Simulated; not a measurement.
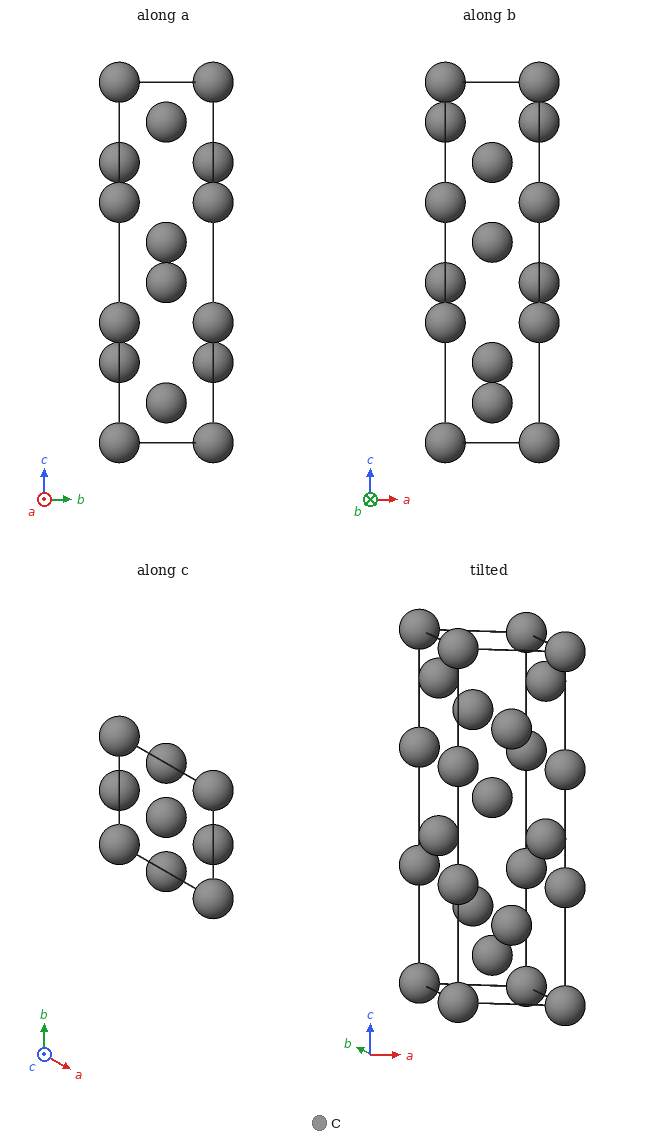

The image is a spheres-only drawing of a crystal, viewed along the a axis, along the b axis, along the c axis and slightly off an axis. Thin lines show the conventional unit cell, with boundary atoms drawn in all their periodic places.

Lattice parameters: a = 2.598 Å, b = 2.598 Å, c = 8.642 Å, α = 90.00°, β = 90.00°, γ = 120.00°. Put a along x and b in the xy plane.

> Express the structure as a POSCAR file, with free fractional coordinates to two decimals.

```
C
1.0
     2.598    0.000    0.000
    -1.299    2.250    0.000
     0.000    0.000    8.642
C
9
Direct
  0.50 0.50 0.56
  0.50 0.00 0.22
  0.00 0.50 0.89
  0.50 0.50 0.11
  0.50 0.00 0.78
  0.00 0.50 0.44
  0.00 0.00 0.00
  0.00 0.00 0.6667
  0.00 0.00 0.3333
```

The structure comes from a structure type filled with this element by a generator (whether the element takes this form wasn't checked). Earlier steps of the study may have refined or changed the cell and positions. It went into a calculation with the program.

The PBE single point behind this (9 atoms in its input) took 2.2 min of wall time on one thread of Arm Neoverse V1, with a peak memory of 0.4 GiB. The host was shared with other jobs. The program was a development build.
